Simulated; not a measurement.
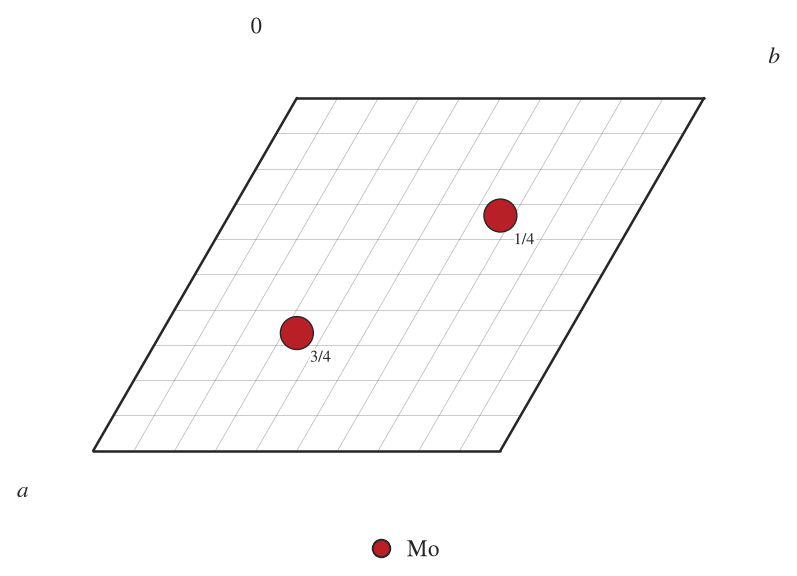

Plan of a unit cell projected along c (a down the page, b across); the numbers are heights as fractions of c, and atoms on the cell's edges are repeated. The grid marks tenths of a and b. Source: the geometry relaxed with the program, DFT r2SCAN, scalar-relativistic, plane waves, PAW; the starting structure was generated, so it need not be a known form of this composition. Geometry calculated from the standardised cell; symmetry tolerance 0.002 Å.

a = 2.737 Å, b = 2.737 Å, c = 4.926 Å, α = 90.00°, β = 90.00°, γ = 120.00°.

What does the cell contain?

Answer. 2 Mo: Mo, Z = 2.

Which space group?

Answer. P6_3/mmc (No. 194), primitive hexagonal.

Give the independent sites, coordinates to two places.

Answer.
```tsv
atom	site	symmetry	x	y	z
Mo	2c	-6m2	0.33	0.67	0.25
```

The r2SCAN cell relaxation behind this (2 atoms in its input) took 85 s (wall time) on one thread (processor not recorded). The program was a development build.
